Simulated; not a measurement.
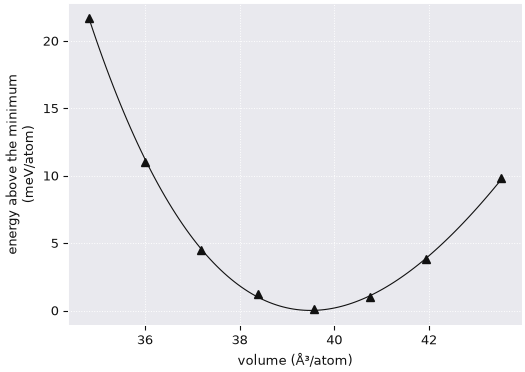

Plotted: energy above the minimum against volume for KHg₂, space group P4/mmm (No. 123) (cell built by us, not taken from a database).

Cell as given: a = 4.592 Å, b = 4.592 Å, c = 5.629 Å, α = 90.00°, β = 90.00°, γ = 90.00°; 3 atoms.

Method: third-order Birch-Murnaghan fit to density functional energies at scaled volumes of the given relaxed cell, shape and atoms relaxed at each volume (as far as symmetry leaves them free); energies count from the fitted minimum; plane waves with PAW datasets, Γ-centred k mesh. Level: PBE, no spin polarisation.

- wave cutoff: 420 eV
- k mesh: 10×10×8
- occupations: Gaussian
- smearing width: 0.1 eV

The numbers behind the figure:

```csv
volume (Å³/atom),energy above the minimum (meV/atom)
34.820,21.7
36.007,11.0
37.194,4.5
38.381,1.2
39.568,0.1
40.755,1.0
41.942,3.8
43.525,9.8
```

Wall time of the runs with 3 atoms in the input, where recorded: PBE fixed-volume relaxation (7 runs), 26 to 54 s each; PBE cell relaxation, 32 s. They ran on one thread of Arm Neoverse V2. This isn't a like-for-like benchmark. The hosts were shared, so the times are rough. The program was a development build.
